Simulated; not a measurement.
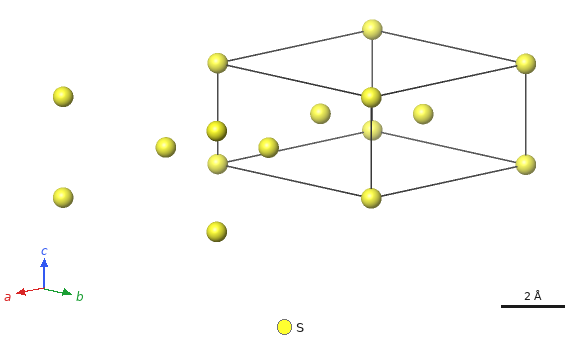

This is the input geometry for a relaxation of crystalline S (built on the omega_191 type) (coarse preliminary run). The picture is a ball-and-stick view of the cell of the calculation, repeated 2 × 1 × 1 with one cell outlined, seen from a free direction.

Case: omega type (P6/mmm, No. 191).

Method: DFT PBEsol, scalar-relativistic, plane waves, PAW.

Input
```yaml
crystal:
  lattice:
    - [5.6656459624, 0.0, 0.0]
    - [-2.8328229812, 4.9065933323, 0.0]
    - [0.0, 0.0, 3.4732873074]
  atoms:
    - { symbol: S, position: [0.0, 0.0, 0.0] }
    - { symbol: S, position: [0.3333333333, 0.6666666667, 0.5] }
    - { symbol: S, position: [0.6666666667, 0.3333333333, 0.5] }
basis:
  ecutwfc: 420
kpoints:
  mp_grid: { grid: [6, 6, 6] }
hamiltonian:
  xc: pbesol
scf:
  occupations: { method: gaussian, width: 0.1 }
  lower_state_search: "off"
output:
  forces: true
  stress: true
  eigenvalues: true
relax:
  adjacent_minimum: "off"
  f_tol: 0.04
  max_steps: 70
  cell: { stress_tol: 0.4 }
```

Predict the outcome.

No atom moves by more than 0.005 Å relative to the cell. Cell: a = b 5.666 → 5.996 Å (+5.8 %), c 3.473 → 2.108 Å (−39.3 %). Volume −32.0 %. Near-neighbour distances that change, for instance: S1–S1 3.473 → 2.108 Å. The space group stays P6/mmm (No. 191). Over 14 accepted moves (16 points after the start) the energy falls by 5.579 eV per cell of the calculation. All forces vanish by symmetry, so only the cell relaxes. Pressure: −12.52 GPa at the start and 0.17 GPa at the end. The line search rejected the trial step at point 13 of the run, counted from 0. At 1 point the geometry stayed and the basis and grid were re-selected for the new cell (energy shift of 0.1 meV per cell of the calculation at most each time).

History of the run:

| step | E − E(0), meV/atom | pressure, GPa | volume, Å³/atom | note |
| --- | --- | --- | --- | --- |
| 0 | 0.00 | -12.52 | 32.185 |  |
| 1 | -374.93 | -14.65 | 27.774 |  |
| 2 | -756.01 | -15.88 | 23.807 |  |
| 3 | -1106.28 | -14.84 | 20.224 |  |
| 4 | -1357.82 | -8.95 | 17.010 |  |
| 5 | -1421.04 | 2.71 | 14.684 |  |
| 6 | -1463.57 | 3.48 | 14.516 |  |
| 7 | -1502.63 | 7.26 | 14.282 |  |
| 8 | -1660.38 | 8.32 | 15.054 |  |
| 9 | -1745.40 | 4.15 | 16.647 |  |
| 10 | -1789.75 | 8.72 | 17.762 |  |
| 11 | -1819.48 | -3.76 | 20.587 |  |
| 12 | -1850.34 | 1.24 | 20.517 |  |
| 13 | -1839.04 | 3.72 | 22.063 | rejected |
| 14 | -1858.92 | 0.55 | 21.468 |  |
| 15 | -1859.77 | 0.15 | 21.881 |  |
| 16 | -1859.73 | 0.17 | 21.881 | same geometry, new basis |

The structure at the end:

```xyz
3
Lattice="5.9964 0.0000 0.0000 -2.9982 5.1931 0.0000 0.0000 0.0000 2.1080" Properties=species:S:1:pos:R:3 pbc="T T T"
S     2.9982    5.1931    0.0000
S     0.0000    3.4620    1.0540
S     2.9982    1.7310    1.0540
```

The end point in the same view:

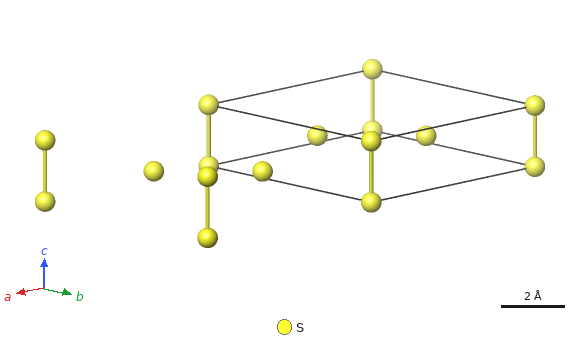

Timing: a run of the PBEsol cell relaxation behind this (3 atoms in its input) took 29 s (wall time) on one thread (processor not recorded). The program was a development build.
